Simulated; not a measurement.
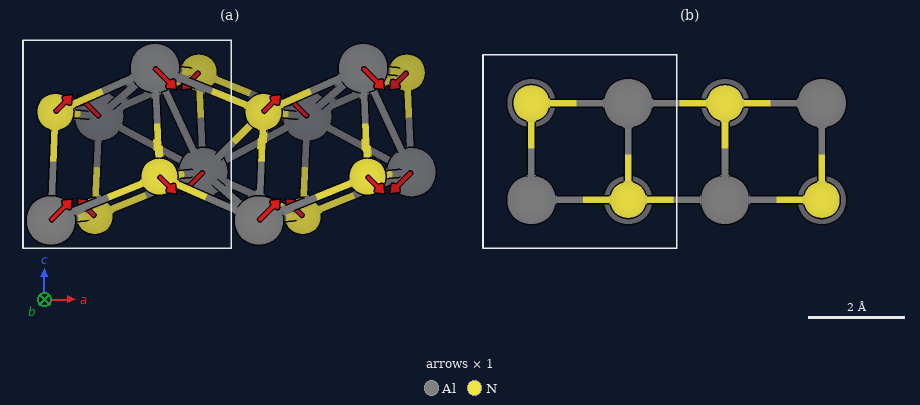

The structure of crystalline AlN (built on the FeSi (B20)_198 type) (coarse preliminary run) before (left) and after (right) a relaxation, at one scale. The red arrows give the displacements (the part carried along by the change of the cell is left out), at their true length.

A ball-and-stick model of the cell of the calculation, repeated 2 × 1 × 1 with one cell outlined, seen along the b axis.

Case: FeSi (B20) type (P2_13, No. 198).

All numbers below come from an electronic-structure code, DFT r2SCAN, scalar-relativistic, plane waves, PAW. Set-up: plane-wave cutoff 500 eV; k-point mesh 4 × 4 × 4; occupations gaussian; smearing width 0.1 eV; no spin polarisation; cell and atoms relaxed; force threshold 0.04 eV/Å; at most 70 steps.

Question: What changed between the two?

Answer: The energy falls by 14.411 eV per cell of the calculation in 8 accepted moves (9 points after the start). The largest force component goes from 1.8 to 0.00013 eV/Å. Pressure: −21.85 GPa at the start and −0.02 GPa at the end. The SCF was repeated once at an unchanged geometry on a basis and grid sized afresh for the cell, which shifted the energy by 3.4 meV per cell of the calculation at most. The largest moves relative to the cell, 0.81 Å, are those of Al atoms. By element the largest moves are Al 0.81 Å, N 0.66 Å. Cell: a = b = c 4.341 → 4.038 Å (−7.0 %). Volume −19.5 %. Among the contacts that change: Al–N 2.176 → 3.497 Å, Al–N 2.443 → 2.019 Å, Al–N 2.271 → 2.019 Å, Al–Al 2.660 → 2.855 Å. Near contacts open: Al–N (2.18 → 3.50 Å). Bond angles that change, for instance: N–Al–N 112.9° → 90.0°, Al–N–Al 71.7° → 90.0°. The space group (tolerance 0.01 Å) goes from P2_13 (No. 198) to Fm-3m (No. 225).

Timing: the r2SCAN cell relaxation behind this (8 atoms in its input) took 48 s of wall time on one thread of Arm Neoverse V2, with a peak memory of 0.42 GiB. Launch command: `dft run input.yaml --threads 1 --pin off --max-ram 3072MiB --backend cpu --events-out ev --progress --plain --runs-dir out`. The host was shared, and the program was a development build.
